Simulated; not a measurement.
# WSe2: what the fields show

Input

```
crystal:
  lattice:
    - [-2.7598322624, 5.5134048296, 2.8930624344]
    - [2.7598322624, -5.5134048296, 2.8930624344]
    - [2.7598322624, 5.5134048296, -2.8930624344]
  atoms:
    - { symbol: W, position: [0.75, 0.75, 0.0] }
    - { symbol: W, position: [0.25, 0.25, 0.0] }
    - { symbol: Se, position: [0.8775381592, 0.7548670841, 0.6324052433] }
    - { symbol: Se, position: [0.1224618408, 0.2451329159, 0.3675947567] }
    - { symbol: Se, position: [0.6224618408, 0.2548670841, 0.8773289248] }
    - { symbol: Se, position: [0.3775381592, 0.7451329159, 0.1226710752] }
kpoints:
  mp_grid: { grid: [8, 8, 8] }
  band_path:
    path:
      - [0.0, 0.0, 0.0]
      - [0.5, -0.5, 0.5]
      - [0.3126420005, -0.3126420005, 0.6873579995]
      - [-0.3126420005, 0.3126420005, 0.3126420005]
      - [0.3188360365, 0.3188360365, -0.3188360365]
      - [0.6811639635, -0.3188360365, 0.3188360365]
      - [0.0, 0.5, 0.0]
      - [0.25, 0.25, 0.25]
      - [0.5, 0.0, 0.0]
    npoints: 1
hamiltonian:
  xc: r2scan
  dispersion: rvv10
scf:
  occupations: { method: fermi_dirac, width: 0.03 }
  n_extra_bands: 5
output:
  forces: true
  stress: true
  eigenvalues: true
  write_density: true
  write_potential: true
  elf: true
  volumetric_format: npy
```

Run with:

```sh
dft run input.yaml --threads 2 --pin off --max-ram 2211MiB --backend cpu --events-out ev --progress --plain --runs-dir out
```

Below, planes, directions and counts refer to the conventional cell (a = 5.52 Å, b = 11.03 Å, c = 5.79 Å, α = 90.00°, β = 90.00°, γ = 90.00°).

Space group Ibam; a cell that goes back to a database of computed crystals (as listed there, or changed since), not necessarily the ambient phase; started from the SiS2-72 prototype, which need not be the ambient phase.

Theory: DFT, r2SCAN+rVV10, plane waves, PAW.

In a PAW calculation such maps are meaningful between the atoms, not at the nuclei.

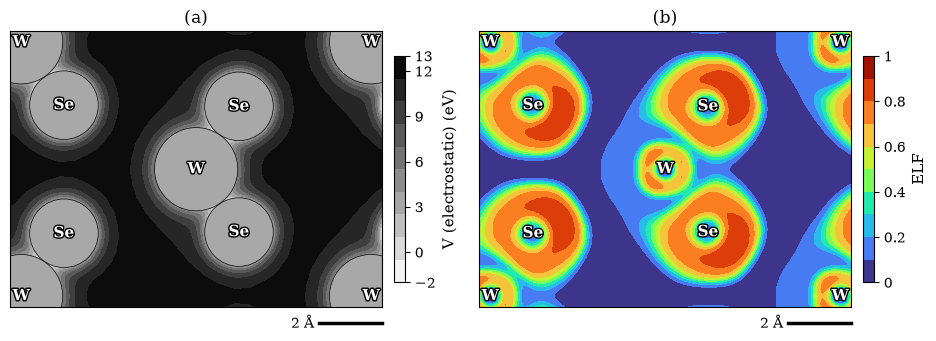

Figure 1. (a) electrostatic potential (local pseudopotential plus Hartree) felt by an electron; (b) electron localisation function on the (101) plane of the conventional cell. Grey discs cover the atomic cores in the potential map.

Question: What does the map show?

Answer:
- The plane passes through W and Se nuclei.
- W–Se (2.40 Å): the ELF is about 0.50 at the midpoint.
- The features right at W lie inside the PAW spheres, where the map follows smoothed inner orbitals and isn't to be read closely.
- Outside the cores the potential energy rises away from the atoms and is highest about 2.4 Å from the nearest atoms; its zero is arbitrary.

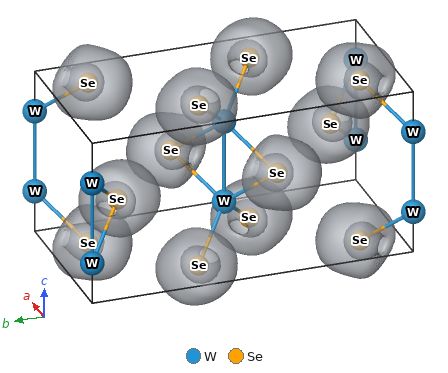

Figure 2. Isosurface of the electron localisation function at 0.7 (grey), seen at an oblique angle. Only the valence region is drawn (cores and ρ < 0.01 e/Å³ removed). Sticks mark near contacts.

Question: Identify the bonds, lone pairs and shells in this picture.

Answer: The ELF exceeds this value in eight regions wrapped around Se (the valence shell of each), counted in one cell of 12 atoms. Any copies at cell faces, edges or corners count once. Profiles from the grid: W–W (2.89 Å): the ELF is about 0.50 at the midpoint.

The r2SCAN+rVV10 single point behind this (6 atoms in its input) took 88 s of wall time on 2 threads of Intel Xeon at 2.7 GHz, with a peak memory of 1.9 GiB. The host was shared with other jobs. The program was a development build.
